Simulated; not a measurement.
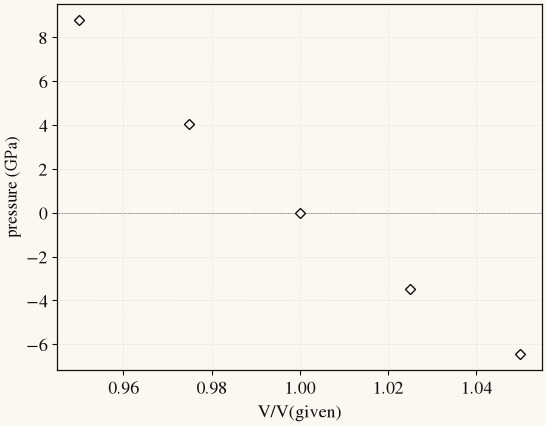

How it was computed, with an electronic-structure code: periodic Kohn-Sham DFT of a crystal at fixed atoms, scaled to the stated factor times the given cell; pressure positive in compression. Level: PBE.

```
       setting            value
        method  frozen-core PAW
    relativity           scalar
        k mesh         13×13×13
   occupations      Fermi–Dirac
smearing width          0.05 eV
   wave cutoff           420 eV
       PAW set           soft_2
```

Cell as given: a = 3.570 Å, b = 3.570 Å, c = 3.570 Å, α = 60.00°, β = 60.00°, γ = 60.00°; 2 atoms.

**Figure.** Pressure against V/V(given) for PtS, space group Fm-3m (No. 225) (cell built by us, not taken from a database).

V(given) is 16.09 Å³/atom.

The pressure falls from 8.8 GPa at V/V(given) 0.950 to −6.4 GPa at 1.050, and changes sign near 1.000. The volume at zero pressure from a fit of the pressures is 16.1 Å³/atom. The bulk modulus from that fit is 151 GPa.

Note: no spin-orbit coupling on heavy atoms.

One of the inputs:
```
crystal:
  lattice:
    - [0.0, 2.5243558418, 2.5243558418]
    - [2.5243558418, 0.0, 2.5243558418]
    - [2.5243558418, 2.5243558418, 0.0]
  atoms:
    - { symbol: Pt, position: [0.0, 0.0, 0.0] }
    - { symbol: S, position: [0.5, 0.5, 0.5] }
kpoints:
  mp_grid: { grid: [13, 13, 13] }
  band_path:
    path:
      - [0.0, 0.0, 0.0]
      - [0.5, 0.0, 0.5]
      - [0.625, 0.25, 0.625]
      - [0.375, 0.375, 0.75]
      - [0.0, 0.0, 0.0]
      - [0.5, 0.5, 0.5]
      - [0.5, 0.25, 0.75]
      - [0.5, 0.0, 0.5]
    npoints: 8
scf:
  occupations: { method: fermi_dirac, width: 0.05 }
hamiltonian:
  xc: pbe
  pseudopotentials: { kind: paw }
output:
  forces: true
  stress: true
  eigenvalues: true
  efg: { contact_densities: true }
  populations: true
  bader: true
  dos: { projected: true, de: 0.2, e_range: [-14, 8] }
```

Run times: 5 timed runs behind this (inputs of 2 atoms) took 3.9 to 15 s of wall time each (median 4.2 s), on one thread (processor not recorded). The program was a development build.
